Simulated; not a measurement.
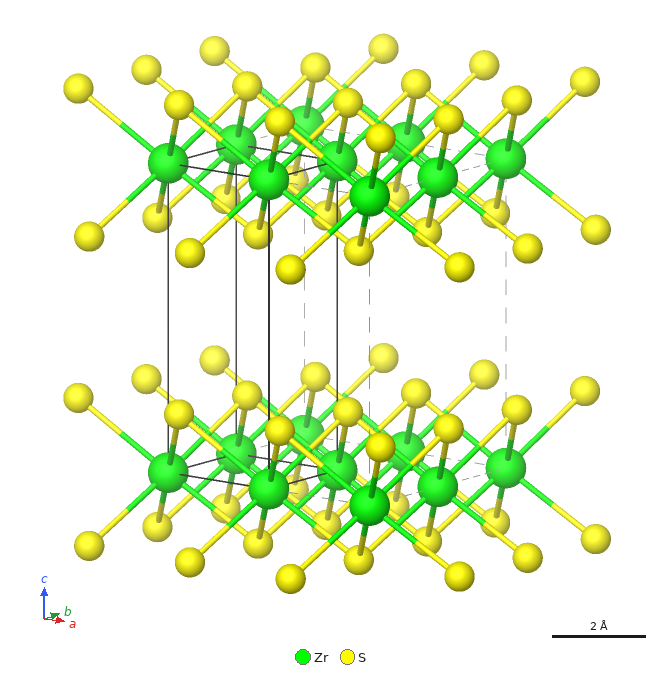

The image is a ball-and-stick drawing of a crystal, viewed slightly off an axis. Shown are 2×2×1 repeats of the unit cell, one of them outlined in solid lines. Some neighbours outside the box are added.

Cell constants: a = 3.685 Å, b = 3.685 Å, c = 6.758 Å, α = 90.00°, β = 90.00°, γ = 120.00°.

Bond cut-offs: S–Zr up to 3.27 Å (cut-off distances).

The composition is ZrS2.

How many neighbours does S have, and of what kind?

Answer. Each S has three Zr in a trigonal pyramidal arrangement at about 2.6 Å.

What are the neighbours of Zr?

Answer. Each Zr has six S in an octahedral arrangement at about 2.6 Å. Some metal-metal contacts may not be counted.

Does the bonding give isolated units, chains, sheets or a framework?

Answer. The contacts within bonding distance build ZrS2 layers parallel to (001).

Identify the parent structure behind the distortion.

Answer. Strictly the space group is P3m1 (No. 156, within 0.01 Å). It is a distorted form of a primitive hexagonal structure, space group P-3m1 (No. 164) within 0.25 Å: cadmium iodide (CdI₂, 1T) type.

The structure was taken from a structure type known for this compound. The cell was then strained or its atoms displaced on purpose. An electronic-structure calculation with the program was run on it.

At this level of theory the run's own cell isn't at rest (forces up to 0.7 eV/Å), so its distances can differ from those at equilibrium, the more so the softer the solid.

A run of the PBE single point behind this (3 atoms in its input) took 3.3 s of wall time on 2 threads of Arm Neoverse V2, with a peak memory of 0.41 GiB. The command was `dft run input.yaml --threads 2 --pin off --max-ram 2662MiB --backend cpu --events-out ev --progress --plain --runs-dir out`. The host was shared with other jobs. The program was a development build.
